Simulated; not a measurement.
Input file:

```
crystal:
  lattice:
    - [3.135, 0.0, 0.0]
    - [0.0, 3.135, 0.0]
    - [0.0, 0.0, 24.54]
  atoms:
    - { symbol: Mo, position: [0.0, 0.0, 0.2444987775] }
    - { symbol: Mo, position: [0.5, 0.5, 0.3083740831] }
    - { symbol: Mo, position: [0.0, 0.0, 0.3722493888] }
    - { symbol: Mo, position: [0.5, 0.5, 0.4361246944] }
    - { symbol: Mo, position: [0.0, 0.0, 0.5] }
    - { symbol: Mo, position: [0.5, 0.5, 0.5638753056] }
    - { symbol: Mo, position: [0.0, 0.0, 0.6277506112] }
    - { symbol: Mo, position: [0.5, 0.5, 0.6916259169] }
    - { symbol: Mo, position: [0.0, 0.0, 0.7555012225] }
scf:
  occupations: { method: methfessel_paxton, width: 0.1 }
output:
  forces: true
  stress: false
  eigenvalues: true
  write_density: true
  write_potential: true
  elf: true
  volumetric_format: npy
hamiltonian:
  xc: pbesol
kpoints:
  mp_grid: { grid: [16, 16, 1] }
```

Run with:

```sh
dft run input.yaml --threads 4 --pin off --max-ram 12288MiB --backend cpu --events-out ev --progress --plain --runs-dir out
```

Not relaxed (largest force 1.6 eV/Å); computed without spin polarisation.

Method: DFT PBEsol, scalar-relativistic, plane waves, PAW.

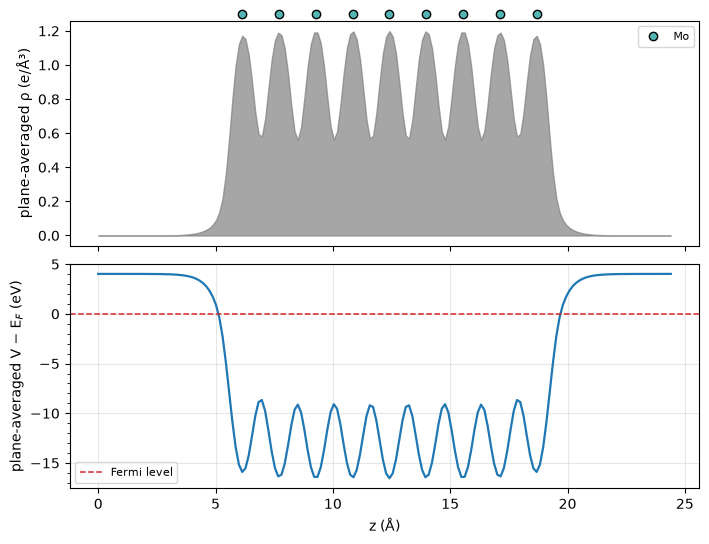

Mo (slab). Plane average of the electrostatic potential energy of an electron and of the valence charge density (pseudo) across the slab. Circles mark the heights of the atoms.

**What is the work function?**

The potential is flat in the vacuum, 4.0 eV above the Fermi level; this is the work function, the same on both faces.

**How thick is the slab, and how wide the vacuum?**

The outermost nuclei are 12.5 Å apart, in 9 atomic planes; the rest of the cell's height, 12.0 Å, is vacuum.

Run time: the PBEsol single point behind this (9 atoms in its input) took 7.2 s on 4 threads of Intel Xeon 6975P-C (Granite Rapids), with a peak memory of 1.1 GiB. The host was shared with other jobs. The program was a development build.
